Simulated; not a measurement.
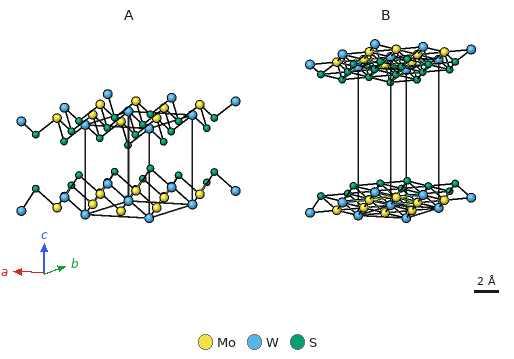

Two geometries of a crystal of Mo2WS6 (a generated structure, set up in P-62m) (coarse preliminary run), drawn at one scale. One is the start of a relaxation, the other its converged end. The picture is a ball-and-stick view of the cell of the calculation, repeated 2 × 2 × 1 with one cell outlined, seen from a free direction.

The calculation used DFT PBE, scalar-relativistic, plane waves, PAW. Settings: plane-wave cutoff 420 eV; k-point mesh 6 × 6 × 2; occupations gaussian; smearing width 0.1 eV; collinear spin; cell and atoms relaxed; force threshold 0.04 eV/Å; at most 70 steps.

Which geometry has the lower energy?

Structure A is the relaxed one. The largest moves relative to the cell, 0.86 Å, are those of S atoms. Mo and W stay in place. Cell: a = b 4.153 → 5.520 Å (+32.9 %), c 13.053 → 7.892 Å (−39.5 %). Volume +6.8 %. Near-neighbour distances that change, for instance: S–S 2.336 → 3.129 Å, S–S 2.398 → 3.189 Å, Mo–Mo 2.398 → 3.187 Å, Mo–W 2.398 → 3.187 Å. Near contacts open: Mo–Mo (2.40 → 3.19 Å), Mo–W (2.40 → 3.19 Å). The space group stays P-62m (No. 189). After 23 accepted moves (28 points after the start) the energy has fallen by 104.838 eV per cell of the calculation. Largest force component: 44 eV/Å at the start, 0.0069 eV/Å at the end. Pressure: 256.81 GPa at the start and 0.03 GPa at the end. The line search rejected the trial steps at points 12, 16, 21 of the run, counted from 0. At 2 points the geometry stayed and the basis and grid were re-selected for the new cell (energy shift of 0.643 eV per cell of the calculation at most each time). The program noted that the starting moments weren't kept. Cost: 16 min on 1 thread of Intel(R) Xeon(R) Platinum 8375C CPU @ 2.90GHz (Ice Lake) (shared host), peak memory 0.61 GiB.
